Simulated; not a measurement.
**Density-of-states calculation, with input and output: YbZn3**

YbZn3 (Pm-3m, 4 atoms in the cell), computed with DFT PBE, spin-orbit coupling, plane waves, PAW.

The structure was built on a prototype by a generator; it need not be a known phase.

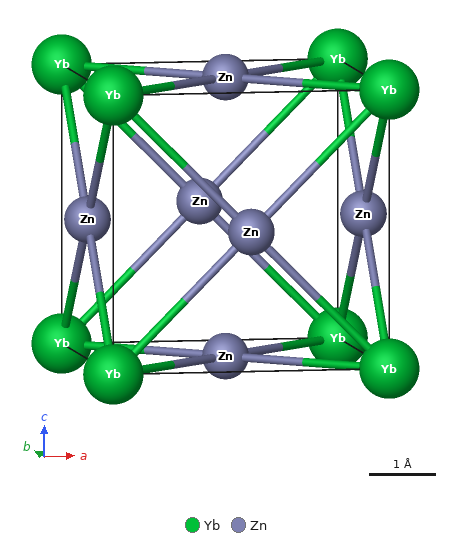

Figure 1. The structure (ball-and-stick view of the cell of the calculation, seen slightly off an axis). An atom can appear more than once, as a periodic image.

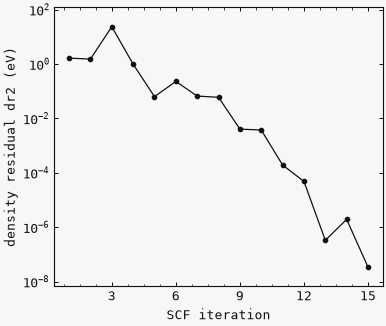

Figure 2. Convergence of the self-consistent field: density residual dr2 against the SCF iteration. The residual falls unevenly and jumps up by a factor of two or more 3 times on the way down.

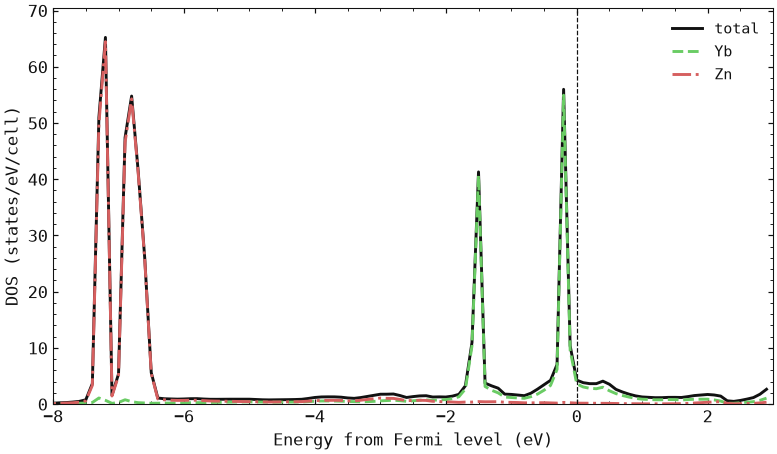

Figure 3. Density of states (projected on Löwdin-orthogonalised atomic shells), with energies from the Fermi level. There are states at the Fermi level: a metal at this level of theory.

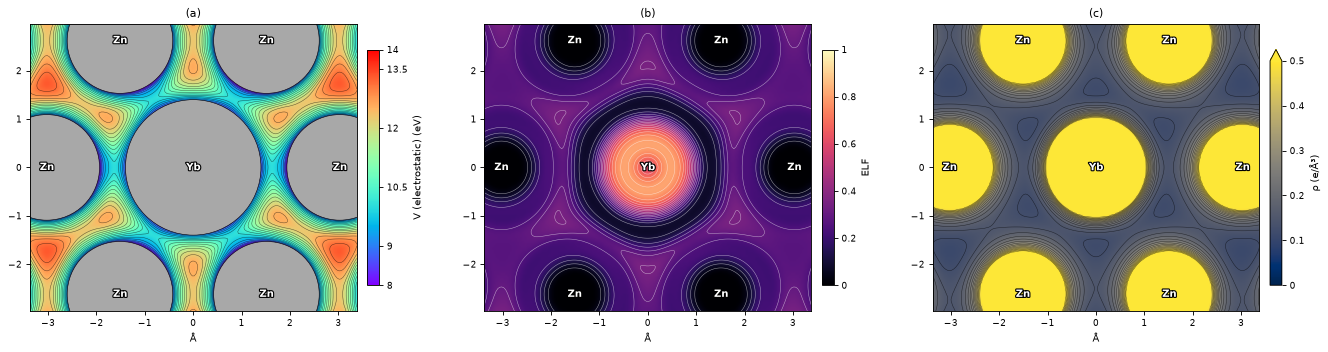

Figure 4. (a) electrostatic potential energy of an electron; (b) ELF; (c) valence pseudo-density on the (111) plane of the conventional cell. Grey discs, where drawn, cover atomic cores. Atoms in the plane: Yb and Zn. Yb–Zn (3.03 Å): ρ at the midpoint is about 0.14 e/Å³; the ELF is about 0.15 at the midpoint (no localised pair between them). Away from the nuclei the density in this plane falls to 0.11 e/Å³ at its lowest. The strong features right at Yb lie inside the PAW spheres (semicore, d or f shells) and say nothing about bonding. Outside the cores the potential energy rises away from the atoms and is highest about 1.7 Å from the nearest atoms; outside the discs it spans about 5 eV, and its zero is arbitrary. In a PAW calculation such maps are meaningful between the atoms, not at the nuclei.

The input that produced these results follows, with the program's output.

Input file:
```yaml
crystal:
  lattice:
    - [4.2814925837, 0.0, 0.0]
    - [0.0, 4.2814925837, 0.0]
    - [0.0, 0.0, 4.2814925837]
  atoms:
    - { symbol: Yb, position: [0.0, 0.0, 0.0] }
    - { symbol: Zn, position: [0.0, 0.5, 0.5] }
    - { symbol: Zn, position: [0.5, 0.5, 0.0] }
    - { symbol: Zn, position: [0.5, 0.0, 0.5] }
basis:
  ecutwfc: 420
  ecutrho_ratio: 4
kpoints:
  mp_grid: { grid: [8, 8, 8] }
hamiltonian:
  xc: pbe
scf:
  occupations: { method: gaussian, width: 0.05 }
output:
  forces: true
  stress: true
  eigenvalues: true
  populations: true
  hubbard: { sites: [{ species: Yb, l: f }] }
  dos: { projected: true, de: 0.02 }
  write_density: true
  write_potential: true
  elf: true
  volumetric_format: npy
magnetization:
  noncollinear: true
  spin_orbit: true
```

Run as:
```bash
dft run input.yaml --threads 2 --pin off --max-ram 2662MiB --backend cpu --events-out ev --progress --plain --runs-dir out
```

Output:
```
Yb: projections on atomic orbitals take those of the free atom [Kr 4d10] 4f14 5s2 5p6 5d0 6s2, of charge +0.00 (hamiltonian.pseudopotentials.projection_atoms); the dataset's partial waves leave at most 1.3e-4 of an orbital's norm unspanned inside its sphere
Engine: dft, aarch64-unknown-linux-gnu
Pseudopotentials: kind: paw_fr
Pseudopotential: Yb, paw_fr, valence charge 24, recommended cutoff 420 eV (normal), Yb.paw#standard-fr
Pseudopotential: Zn, paw_fr, valence charge 12, recommended cutoff 420 eV (normal), Zn.paw#standard-fr
Functional definition: PBE
  parameter kappa = 0.804
  parameter beta = 0.06672455060314922
  exchange = pbe_x(kappa = kappa, mu = beta*pi^2/3)
  correlation = pbe_c(beta = beta)
non-collinear run that drives no moment, with spin-orbit: no starting moment large enough to seed its density (crystal.atoms[].spin), no starting occupations that ask for one, no magnetisation constraint and no magnetic field, so the semilocal B_xc is pinned to zero
Crystal: 4 atoms, lattice volume = 78.485 Å³
Basis set: ecut = 420 eV, 1551 PW (Γ), exchange–correlation on 60×60×60 points (8 copies of the dense FFT grid, shifted against one another)
Bands: 72, of which v1, the nominal top of the filled ones, is band 60 counted from 1 (59 counted from 0)
Symmetry: 48 space group operations + 48 with time reversal
Magnetic group: BNS 221.93 (UNI 1595), of the structure as read, at distance tolerance 4.3e-5 Å
k-points: 35 of 512
Projection manifold: j_resolved (fully-relativistic pseudo-atomic orbitals)
Non-local potential: Yb, projectors of the file, l = 0: 3, l = 1: 4, l = 2: 4, l = 3: 6
Non-local potential: Zn, projectors of the file, l = 0: 2, l = 1: 4, l = 2: 6, l = 3: 2
PAW form: soft (Blöchl's): semilocal exchange-correlation on the pseudo side does not see the compensation charge
PAW one-centre angular grid: Yb, 590 points (default); XC on 64 Gauss nodes
PAW one-centre angular grid: Zn, 590 points (default); XC on 64 Gauss nodes
Initial density: superposition of atomic densities (chi_scale 0.1, normalization cell)
Initial wavefunctions: pseudopotential atomic-orbital guess
Functional: x = pbe(κ = 0.804, μ = 0.2195149727645171), c = pbe(β = 0.06672455060314922)
SCF iter   1: F=—  HF=-23769.386646 eV  |F-HF|=—  |Δ(HF+E_count)|=         —  Δρ=4.68e-2  dr2=1.66e0  dr2_m=0.00e0 (ungated)  ethr=3.10e-3  |M|=0.00e0 ∫|m|=0.00e0 μB  |m|>n=0.0e0 m-floor=0.0e0 τ_xc=0.0e0  β_m=0.30  ⟨swp⟩=7.9  Hψ=6786  notcnv=0  defer=12
preconditioner: auto → Kerker (q_TF=auto, 2.609 Å⁻¹)  [metal: Δε(μ)=0.015 eV  Ē_g=9.089 eV  σ=0.050 eV  W_gap=0.16  n_scr=26 (ndim 8)  ℏωp=31.9 eV  f_vac=0.000  D(μ)=7.57/eV (n_scr^D=92)]
spin=Noncollinear: Kerker preconditioning applied to the charge; magnetization (m_x, m_y, m_z) channels mix plain (no charge-response kernel on spin).
SCF iter   2: F=—  HF=-23769.157845 eV  |F-HF|=—  |Δ(HF+E_count)|=   2.29e-1  Δρ=3.74e-2  dr2=1.53e0  dr2_m=0.00e0 (ungated)  ethr=2.76e-3  |M|=0.00e0 ∫|m|=0.00e0 μB  |m|>n=0.0e0 m-floor=0.0e0 τ_xc=0.0e0  β_m=0.31  ⟨swp⟩=2.5  Hψ=2404  notcnv=0  defer=216
preconditioner: auto → Resta (q_TF=auto, 2.609 Å⁻¹)  ε∞=12.3  [insulator: Δε(μ)=0.051 eV  Ē_g=9.477 eV  σ=0.050 eV  W_gap=0.53  n_scr=26 (ndim 8)  ℏωp=31.9 eV  f_vac=0.000  D(μ)=4.77/eV (n_scr^D=56)  ε∞_Penn≈12.3]
spin=Noncollinear: Resta preconditioning applied to the charge; magnetization (m_x, m_y, m_z) channels mix plain (no charge-response kernel on spin).
SCF iter   3: F=—  HF=-23769.610113 eV  |F-HF|=—  |Δ(HF+E_count)|=   4.52e-1  Δρ=1.85e-1  dr2=2.37e1  dr2_m=0.00e0 (ungated)  ethr=2.54e-3  |M|=0.00e0 ∫|m|=0.00e0 μB  |m|>n=0.0e0 m-floor=0.0e0 τ_xc=0.0e0  β_m=0.18  ⟨swp⟩=3.4  Hψ=1654  notcnv=0  defer=218  recentre
SCF iter   4: F=—  HF=-23769.042528 eV  |F-HF|=—  |Δ(HF+E_count)|=   5.68e-1  Δρ=3.26e-2  dr2=9.95e-1  dr2_m=0.00e0 (ungated)  ethr=2.54e-3  |M|=0.00e0 ∫|m|=0.00e0 μB  |m|>n=0.0e0 m-floor=0.0e0 τ_xc=0.0e0  β_m=0.15  ⟨swp⟩=2.7  Hψ=1957  notcnv=0  defer=132
SCF iter   5: F=—  HF=-23768.910287 eV  |F-HF|=—  |Δ(HF+E_count)|=   1.32e-1  Δρ=7.87e-3  dr2=6.36e-2  dr2_m=0.00e0 (ungated)  ethr=1.66e-3  |M|=0.00e0 ∫|m|=0.00e0 μB  |m|>n=0.0e0 m-floor=0.0e0 τ_xc=0.0e0  β_m=0.56  ⟨swp⟩=2.4  Hψ=1574  notcnv=0  defer=202
SCF iter   6: F=—  HF=-23768.910095 eV  |F-HF|=—  |Δ(HF+E_count)|=   1.92e-4  Δρ=1.76e-2  dr2=2.31e-1  dr2_m=0.00e0 (ungated)  ethr=1.06e-4  |M|=0.00e0 ∫|m|=0.00e0 μB  |m|>n=0.0e0 m-floor=0.0e0 τ_xc=0.0e0  β_m=0.56  ⟨swp⟩=2.7  Hψ=2315  notcnv=0  defer=226
SCF iter   7: F=—  HF=-23768.895587 eV  |F-HF|=—  |Δ(HF+E_count)|=   1.45e-2  Δρ=9.57e-3  dr2=6.68e-2  dr2_m=0.00e0 (ungated)  ethr=1.06e-4  |M|=0.00e0 ∫|m|=0.00e0 μB  |m|>n=0.0e0 m-floor=0.0e0 τ_xc=0.0e0  β_m=0.78  ⟨swp⟩=2.6  Hψ=1656  notcnv=0  defer=222
SCF iter   8: F=—  HF=-23768.896171 eV  |F-HF|=—  |Δ(HF+E_count)|=   5.84e-4  Δρ=9.05e-3  dr2=6.02e-2  dr2_m=0.00e0 (ungated)  ethr=1.06e-4  |M|=0.00e0 ∫|m|=0.00e0 μB  |m|>n=0.0e0 m-floor=0.0e0 τ_xc=0.0e0  β_m=0.54  ⟨swp⟩=1.1  Hψ=1379  notcnv=0  defer=220
SCF iter   9: F=—  HF=-23768.893945 eV  |F-HF|=—  |Δ(HF+E_count)|=   2.23e-3  Δρ=2.34e-3  dr2=4.07e-3  dr2_m=0.00e0 (ungated)  ethr=1.00e-4  |M|=0.00e0 ∫|m|=0.00e0 μB  |m|>n=0.0e0 m-floor=0.0e0 τ_xc=0.0e0  β_m=0.58  ⟨swp⟩=1.5  Hψ=1175  notcnv=0  defer=220
SCF iter  10: F=—  HF=-23768.893877 eV  |F-HF|=—  |Δ(HF+E_count)|=   6.82e-5  Δρ=2.25e-3  dr2=3.77e-3  dr2_m=0.00e0 (ungated)  ethr=6.78e-6  |M|=0.00e0 ∫|m|=0.00e0 μB  |m|>n=0.0e0 m-floor=0.0e0 τ_xc=0.0e0  β_m=0.58  ⟨swp⟩=2.0  Hψ=1540  notcnv=0  defer=220
SCF iter  11: F=—  HF=-23768.893695 eV  |F-HF|=—  |Δ(HF+E_count)|=   1.82e-4  Δρ=5.16e-4  dr2=1.94e-4  dr2_m=0.00e0 (ungated)  ethr=6.29e-6  |M|=0.00e0 ∫|m|=0.00e0 μB  |m|>n=0.0e0 m-floor=0.0e0 τ_xc=0.0e0  β_m=0.47  ⟨swp⟩=1.3  Hψ=1218  notcnv=0  defer=220
SCF iter  12: F=—  HF=-23768.893679 eV  |F-HF|=—  |Δ(HF+E_count)|=   1.59e-5  Δρ=2.55e-4  dr2=4.85e-5  dr2_m=0.00e0 (ungated)  ethr=3.24e-7  |M|=0.00e0 ∫|m|=0.00e0 μB  |m|>n=0.0e0 m-floor=0.0e0 τ_xc=0.0e0  β_m=0.72  ⟨swp⟩=1.9  Hψ=1954  notcnv=0  defer=220
SCF iter  13: F=—  HF=-23768.893680 eV  |F-HF|=—  |Δ(HF+E_count)|=   1.36e-6  Δρ=1.91e-5  dr2=3.33e-7  dr2_m=0.00e0 (ungated)  ethr=8.09e-8  |M|=0.00e0 ∫|m|=0.00e0 μB  |m|>n=0.0e0 m-floor=0.0e0 τ_xc=0.0e0  β_m=0.60  ⟨swp⟩=2.0  Hψ=1518  notcnv=0  defer=220
SCF iter  14: F=—  HF=-23768.893677 eV  |F-HF|=—  |Δ(HF+E_count)|=   2.75e-6  Δρ=5.17e-5  dr2=1.95e-6  dr2_m=0.00e0 (ungated)  ethr=1.67e-10  |M|=0.00e0 ∫|m|=0.00e0 μB  |m|>n=0.0e0 m-floor=0.0e0 τ_xc=0.0e0  β_m=0.45  ⟨swp⟩=17.9  Hψ=14397  notcnv=0
SCF iter  15: F=-23768.893677 eV  HF=-23768.893677 eV  |F-HF|=7.44e-8  |Δ(HF+E_count)|=   7.18e-7  Δρ=7.96e-6  dr2=3.42e-8  dr2_m=0.00e0 (ungated)  ethr=1.67e-10  |M|=0.00e0 ∫|m|=0.00e0 μB  |m|>n=0.0e0 m-floor=0.0e0 τ_xc=0.0e0  ⟨swp⟩=9.5  Hψ=11331  notcnv=0
SCF 1 converged in 15 iterations: F = -23768.893677 eV  dr2 = 3.42e-8
  greatest PAW one-centre occupation: 0.997 electrons in one spin orbital (limit 2), on the Yb atom at site 0 (counted from 0), in its partial waves of l = 0
SCF converged after 15 iterations
Magnetization: |M| = 0.0000 μB,  M = (+0.0000, +0.0000, +0.0000) μB
Absolute magnetization: 0.0000 μB (∫|m|)
  site 0: m = (+0.0000, +0.0000, +0.0000) μB, |m| = 0.0000 μB  (R = 1.25 Å)
  site 1: m = (+0.0000, +0.0000, +0.0000) μB, |m| = 0.0000 μB  (R = 1.25 Å)
  site 2: m = (+0.0000, +0.0000, +0.0000) μB, |m| = 0.0000 μB  (R = 1.25 Å)
  site 3: m = (+0.0000, +0.0000, +0.0000) μB, |m| = 0.0000 μB  (R = 1.25 Å)
Free energy (F): -23768.893677 eV
Harris-Foulkes:  -23768.893677 eV  (|F-HF|=7.44e-8)
Internal energy: -23768.886503 eV  (E = F + TS)
E sigma→0 (E₀):  -23768.890090 eV
Entropy (-TS):   -0.007174 eV (-1.794 meV/atom)
Fermi energy:    10.894980 eV
--- Per-component energies (eV) ---
  E_band       = 160.205191
  E_kinetic    = 753.105637
  E_local      = -10699.962032  (includes V_loc(G=0)·N_el)
  E_nonlocal   = 2365.807656
  E_hartree    = 4574.900238
  E_xc         = -578.439790
  E_vxc        = -363.515725  (∫ρ·V_xc dr)
  E_paw        = -12835.821168  (= ΣΔE_a)
  E_vpaw       = -1045.025981  (= ΣTr[D̂ρ^β])
  E_aug_tail   = -0.001064  (compensation charges beyond the density's cutoff)
  E_ewald      = -7348.475979
  E_smearing   = -0.007174  (= −TS)
  E_closure    = 0.000000  (closes the sum)
  Σ components = -23768.893677   (vs F -23768.893677, Δ=0.00e0)
--- Forces (eV/Å), atoms counted from 1 ---
  atom   1  Yb    -0.00000000     0.00000000     0.00000000
  atom   2  Zn     0.00000000    -0.00000000    -0.00000000
  atom   3  Zn    -0.00000000    -0.00000000     0.00000000
  atom   4  Zn     0.00000000    -0.00000000    -0.00000000
  max |Σ_I F_I| component: 4.25e-29 eV/Å
--- Stress (GPa, compression-positive) ---
       -0.445555       0.000000      -0.000000
       -0.000000      -0.445555       0.000000
       -0.000000      -0.000000      -0.445555
  P = ⅓ Tr σ = -0.4456 GPa (-4.456 kbar)
--- Band table (eV; the first three rows and the last of 35) ---
  k-point 0: bands = ["-40.6820", "-40.6820", "-17.4861", "-17.4861", "-11.2999", "-11.2999", "-11.2999", "-11.2999", "2.7047", "2.7047", "3.5132", "3.5132", "3.5148", "3.5148", "3.5148", "3.5148", "3.5180", "3.5180", "3.5915", "3.5915", "3.5915", "3.5915", "3.9442", "3.9442", "3.9442", "3.9442", "4.0723", "4.0723", "4.2144", "4.2144", "4.2144", "4.2144", "4.2994", "4.2994", "4.3031", "4.3031", "4.4154", "4.4154", "4.4154", "4.4154", "9.3366", "9.3366", "9.3366", "9.3366", "9.3584", "9.3584", "10.0319", "10.0319", "10.0319", "10.0319", "10.4787", "10.4787", "10.6154", "10.6154", "10.6154", "10.6154", "10.7038", "10.7038", "11.3457", "11.3457", "11.4526", "11.4526", "11.4526", "11.4526", "15.0200", "15.0200", "15.0200", "15.0200", "15.2115", "15.2115", "15.4797", "15.4797"]
  k-point 1: bands = ["-40.6819", "-40.6819", "-17.4872", "-17.4872", "-11.3071", "-11.3071", "-11.2994", "-11.2994", "2.8532", "2.8532", "3.5302", "3.5302", "3.5322", "3.5322", "3.5343", "3.5343", "3.5383", "3.5383", "3.6045", "3.6045", "3.6080", "3.6080", "3.9481", "3.9481", "3.9483", "3.9483", "4.0724", "4.0724", "4.2050", "4.2050", "4.2106", "4.2106", "4.2782", "4.2782", "4.2916", "4.2916", "4.3876", "4.3876", "4.4057", "4.4057", "9.0604", "9.0604", "9.3377", "9.3377", "9.3575", "9.3575", "9.3851", "9.3851", "10.1192", "10.1192", "10.5519", "10.5519", "10.6302", "10.6302", "10.6700", "10.6700", "10.7060", "10.7060", "11.3633", "11.3633", "11.4299", "11.4299", "11.9511", "11.9511", "14.7620", "14.7620", "14.8754", "14.8754", "15.1254", "15.1254", "15.7888", "15.7888"]
  k-point 2: bands = ["-40.6816", "-40.6816", "-17.4899", "-17.4899", "-11.3243", "-11.3243", "-11.2982", "-11.2982", "3.2721", "3.2721", "3.5636", "3.5636", "3.5761", "3.5761", "3.5948", "3.5948", "3.5969", "3.5969", "3.6378", "3.6378", "3.6598", "3.6598", "3.9551", "3.9551", "3.9619", "3.9619", "4.0736", "4.0736", "4.1836", "4.1836", "4.1922", "4.1922", "4.2166", "4.2166", "4.2597", "4.2597", "4.3227", "4.3227", "4.3918", "4.3918", "7.6820", "7.6820", "9.3397", "9.3397", "9.3579", "9.3579", "9.3693", "9.3693", "10.3572", "10.3572", "10.6100", "10.6100", "10.6820", "10.6820", "10.6892", "10.6892", "10.7239", "10.7239", "11.3077", "11.3077", "11.3418", "11.3418", "12.7851", "12.7851", "14.2812", "14.2812", "14.4450", "14.4450", "14.6437", "14.6437", "15.1535", "15.1535"]
  k-point 34: bands = ["-40.6799", "-40.6799", "-17.5048", "-17.5048", "-11.3506", "-11.3506", "-11.3506", "-11.3506", "3.5135", "3.5135", "3.5147", "3.5147", "3.5464", "3.5464", "3.5464", "3.5464", "3.6976", "3.6976", "3.6976", "3.6976", "3.9716", "3.9716", "4.0463", "4.0463", "4.0501", "4.0501", "4.0501", "4.0501", "4.1168", "4.1168", "4.1168", "4.1168", "4.2695", "4.2695", "4.3610", "4.3610", "4.3610", "4.3610", "8.0635", "8.0635", "8.0781", "8.0781", "8.0781", "8.0781", "8.7958", "8.7958", "9.3582", "9.3582", "9.3582", "9.3582", "9.4786", "9.4786", "9.7135", "9.7135", "10.2411", "10.2411", "10.2411", "10.2411", "10.7462", "10.7462", "10.7462", "10.7462", "10.7546", "10.7546", "10.7891", "10.7891", "14.1069", "14.1069", "16.2842", "16.2842", "16.2842", "16.2842"]
--- Löwdin populations: 4 sites ---
  site symbol       q [e]
     0     Yb     25.7312
     1     Zn     11.1070
     2     Zn     11.1070
     3     Zn     11.1070
  spilling = 0.015798 (of n_electrons = 60.000000)
--- Occupation matrices: 1 shell (Löwdin-built; ε = 2.00e-2, provisional) ---
  Yb0 f_4F: site group Oh (m-3m)
  Yb0 f_4F spinor Tr n = 13.6693  λ = 0.959 0.959 0.960 0.960 0.960 0.960 0.962 0.962 0.998 0.998 0.998 0.998 0.998 0.998  [8× z(x2-y2) 0.15 (T2u 0.44) G3/2u(0.50) | 6× xyz 0.15 (T1u 0.43) G3/2u(0.67)]
  Tr n, λ and their labels are of the run-group-symmetrised matrices; stabiliser: 96 of 96 elements of G0×{1,Θ} (closed), max defect 9.6e-15 at τ = 4.2e-3
```

File populations.tsv:
```
# site	symbol	l	j	q
# orbitals = lowdin
# n_electrons = 60.000000
# spilling = 0.015798
# projection_atom_Yb: [Kr 4d10] 4f14 5s2 5p6 5d0 6s2
0	Yb	0_5S	0.5	1.983022
0	Yb	0_6S	0.5	0.955661
0	Yb	1_5P	0.5	1.998900
0	Yb	1_5P	1.5	3.996962
0	Yb	2_5D	1.5	1.221848
0	Yb	2_5D	2.5	1.905543
0	Yb	3_4F	2.5	5.986118
0	Yb	3_4F	3.5	7.683138
1	Zn	0_4S	0.5	1.145236
1	Zn	2_3D	1.5	3.985819
1	Zn	2_3D	2.5	5.975916
2	Zn	0_4S	0.5	1.145236
2	Zn	2_3D	1.5	3.985819
2	Zn	2_3D	2.5	5.975916
3	Zn	0_4S	0.5	1.145236
3	Zn	2_3D	1.5	3.985819
3	Zn	2_3D	2.5	5.975916
```

Key numbers:

| quantity | value |
| --- | --- |
| outcome | converged |
| space group (tolerance 0.01 Å) | Pm-3m (221) |
| electrons treated | 60 |
| free energy | −23768.8937 eV |
| Fermi energy | 10.895 eV |
| gap on the k-point mesh | none (metallic) |
| net moment of the cell | 0.00 μB |
| integrated absolute moment | 0.00 μB |
| pressure | −0.45 GPa |
| largest force (length of the vector) | under 0.001 eV/Å |
| hardware | 2 threads of Arm Neoverse V2, 24 GiB of memory available, shared host |
| wall time | 46 s (CPU time 91 s) |
| peak memory | 0.77 GiB |
